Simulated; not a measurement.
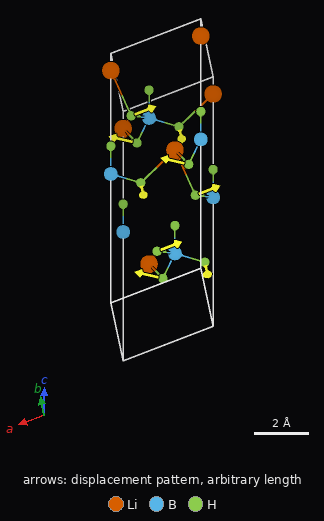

The lowest optical mode of solid LiBH4 (a generated structure), space group R3m (No. 160), at the zone centre. The yellow arrows give the relative displacements of the atoms. The picture is a ball-and-stick view of the conventional cell (3 times the calculation's cell), seen from a free direction. Lengths and directions refer to the drawn axes.

The calculation used DFT PBE, scalar-relativistic, plane waves, PAW. Settings: plane-wave cutoff 420 eV; k-point mesh 6 × 6 × 6; occupations fixed; no spin polarisation.

Frequencies are those without the non-analytic (LO–TO) term.

Question: Is this crystal at a minimum with respect to the drawn distortion?

Answer: No. This is the A₂ mode at 270i cm⁻¹, the lowest optical level, silent by symmetry (neither infrared- nor Raman-active). The Li and B and H (3a) atoms stay at rest; atoms of one kind move against one another, with no net shift of their sublattice; the H–Li, B–H bond lengths don't change to first order, so for these it is a bending, tilting or sliding motion. The frequency is imaginary, so the structure is unstable against this distortion. Freezing in the drawn pattern lowers the space group from R3m to R3 (No. 146). In all, 2 levels are unstable: A₂ 270i cm⁻¹, E 180i cm⁻¹.

The PBE phonon run behind this took 44 s on 4 threads of Arm Neoverse V2, with a peak memory of 0.5 GiB. The command was `dft run input.yaml --threads 4 --pin off --max-ram 8192MiB --backend cpu --events-out ev --progress --plain --runs-dir out`. The host was shared, so the time is rough. The program was a development build.
